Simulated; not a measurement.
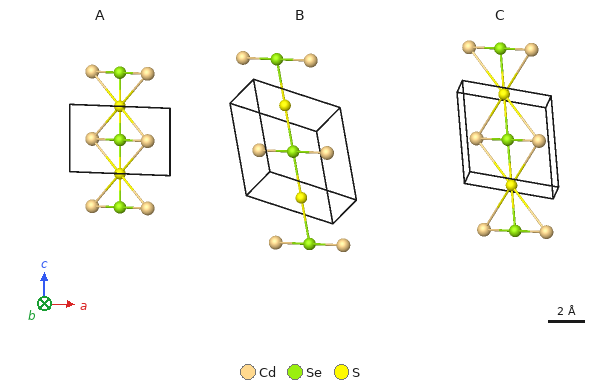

3 geometries from one relaxation of solid Cd₂SeS (a generated structure, set up in C2/m) (coarse preliminary run), in shuffled order. Style: ball-and-stick. Shown: the cell of the calculation, along the b axis.

Computed with DFT PBE, scalar-relativistic, plane waves, PAW. Settings: plane-wave cutoff 420 eV; k-point mesh 4 × 4 × 4; occupations gaussian; smearing width 0.1 eV; no spin polarisation; cell and atoms relaxed; force threshold 0.04 eV/Å; at most 70 steps.

Order the frames from highest to lowest energy.

Answer. A, C, B. They are steps 0, 13, 26, at +7.314 eV per cell of the calculation, +1.335 eV per cell of the calculation relative to the last. Over 22 accepted moves (26 points after the start) the energy falls by 7.314 eV per cell of the calculation. Largest force component: 5 eV/Å at the start, 0.0021 eV/Å at the end. Pressure: 25.83 GPa at the start and −0.11 GPa at the end. The line search rejected the trial step at point 20 of the run, counted from 0. At 3 points the geometry stayed and the basis and grid were re-selected for the new cell (energy shift of 0.157 eV per cell of the calculation at most each time). The largest moves relative to the cell, 0.28 Å, are those of Cd atoms. S and Se stay in place. Cell: a = b 5.674 → 5.421 Å (−4.5 %), c 3.798 → 5.386 Å (+41.8 %), α 92.1° → 112.1°, β 92.1° → 112.1°, γ 95.4° → 116.7°. Volume −19.0 %. Some distances before and after: Cd–S 4.574 → 2.739 Å, Cd–S 3.000 → 3.912 Å, Cd–Se 4.254 → 3.355 Å, S–Se 1.899 → 2.693 Å. The space group stays C2/m (No. 12). The run took 95 s on 1 thread of Intel(R) Xeon(R) 6975P-C (Granite Rapids), on a shared host, peak memory 0.51 GiB.

Limits of the set-up: the k-point mesh may be coarse for a cell with partly filled bands.
